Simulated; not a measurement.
Input of the run:

```
crystal:
  lattice:
    - [2.9768608459, 0.0, 0.0]
    - [-1.488430423, 2.5780371161, 0.0]
    - [0.0, 0.0, 5.1256343879]
  atoms:
    - { symbol: Zn, position: [0.0, 0.0, 0.0] }
    - { symbol: Zn, position: [0.0, 0.0, 0.5] }
    - { symbol: O, position: [0.3333333333, 0.6666666667, 0.25] }
    - { symbol: O, position: [0.6666666667, 0.3333333333, 0.75] }
kpoints:
  mp_grid: { grid: [12, 12, 6] }
  band_path:
    path:
      - [[0.0, 0.0, 0.0], [0.5, -4.111581870878e-18, 0.0], [0.3333333333333, 0.3333333333333, 0.0], [0.0, 0.0, 0.0], [0.0, 0.0, 0.5], [0.5, -4.111581870878e-18, 0.5], [0.3333333333333, 0.3333333333333, 0.5], [0.0, 0.0, 0.5]]
      - [[0.5, -4.111581870878e-18, 0.5], [0.5, -4.111581870878e-18, 0.0]]
      - [[0.3333333333333, 0.3333333333333, 0.5], [0.3333333333333, 0.3333333333333, 0.0]]
    npoints: 10
hamiltonian:
  xc: pbe
scf:
  occupations: { method: fermi_dirac, width: 0.02 }
  n_extra_bands: 5
output:
  forces: true
  stress: true
  eigenvalues: true
```

System: NiAs-type ZnO, space group P6_3/mmc, 4 atoms in the cell, relaxed with r2SCAN.

Level of theory: PBE, built-in PAW set, no spin polarisation, no spin-orbit coupling, 12×12×6 k mesh, 420 eV cutoff, Fermi-Dirac smearing of 0.02 eV.

What does the calculation give for the electronic structure? The path is Γ–M–K–Γ–A–L–H–A|L–M|H–K.

The material is gapped. The gap along this path is 0.75 eV and direct: both edges lie at Γ. At M the top valence band lies only 0.05 eV lower. Two bands meet at the valence-band top at Γ: it is doubly degenerate (spin aside). Within the window shown, the tallest peak of the filled states lies 0.8 eV under the valence-band top, at about 3.5 states per eV and cell.

LDA, GGA and most meta-GGA functionals understate gaps. The cell is at 8 GPa in this functional. The usual form of ZnO is wurtzite.

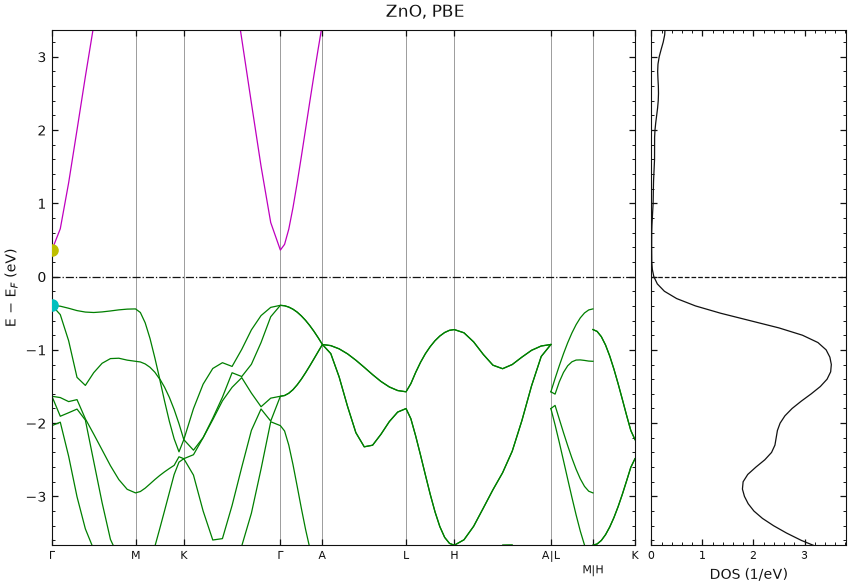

Band structure and density of states. Energies are counted from the Fermi level. The DOS curve is built from the levels of the k mesh with Gaussians 0.55 eV wide, which also blur the band edges; ripples of that width can come from the mesh.

Run time: the PBE band structure behind this (4 atoms in its input) needed 3.3 s (wall time) on 2 threads of Arm Neoverse V1. Launch command: `dft run input.yaml --threads 2 --pin off --max-ram 2211MiB --backend cpu --events-out ev --progress --plain --runs-dir out`. The host was shared with other jobs. The program was a development build.
